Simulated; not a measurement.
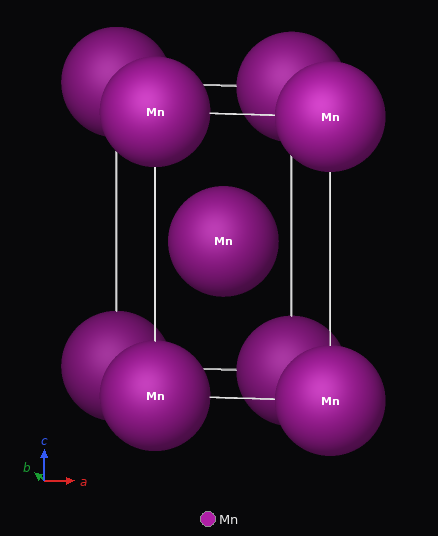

A spheres-only picture of a crystal structure, seen slightly off an axis. The parallelepiped is the unit cell. Cell: a = 2.46 Å, b = 2.46 Å, c = 3.99 Å, α = 90.00°, β = 90.00°, γ = 111.75°.

It goes back to a structure type filled with this element by a generator (whether the element takes this form wasn't checked). Earlier steps of the study may have refined or changed the cell and positions. An electronic-structure calculation with the program was run on it.

What structure is drawn here?

Answer. The element is manganese. Strictly the space group is Fmmm (No. 69, within 0.01 Å). It is a distorted form of a body-centred cubic structure, space group Im-3m (No. 229) within 0.25 Å: body-centred cubic (W type). The cell holds two atoms.

Results below were computed with DFT PBE, scalar-relativistic, plane waves, PAW; the settings were a cutoff energy of 600 eV, k-points about 0.16 Å⁻¹ apart, Gaussian smearing of 0.05 eV, collinear spins.

Which atoms carry magnetic moments in this run, and how do they order?

Answer. The state reached is antiferromagnetic. Sizes: Mn 1.4 μB; net moment 0.0 μB in the run's cell of 2 atoms.

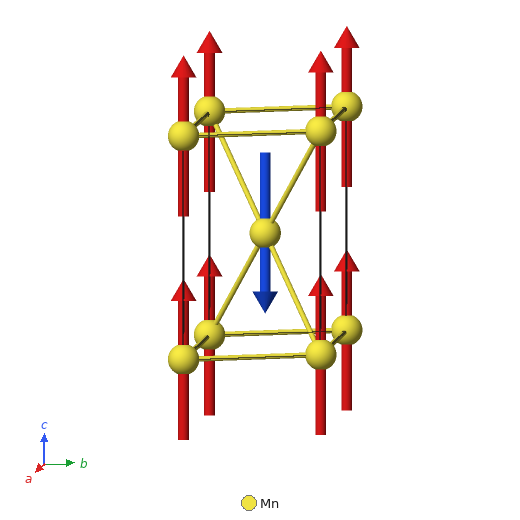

Site moments above 0.25 μB as arrows, small induced ones on non-metal atoms left out (red along the largest or up, blue against, purple across). The run's cell of 2 atoms is drawn in a reduced setting, so axes and origin can differ from the first picture.

Classify it as metallic or gapped, with the value.

Answer. No gap: in this calculation bands cross the Fermi level.

Does the calculation find this structure at rest?

Answer. Yes. All forces vanish to within 0.01 eV/Å. The pressure is -0.1 GPa, close to zero.

The run behind this (2 atoms in its input, 2 SCF iterations) took 1.7 min on 2 threads (processor not recorded). The program was a development build.
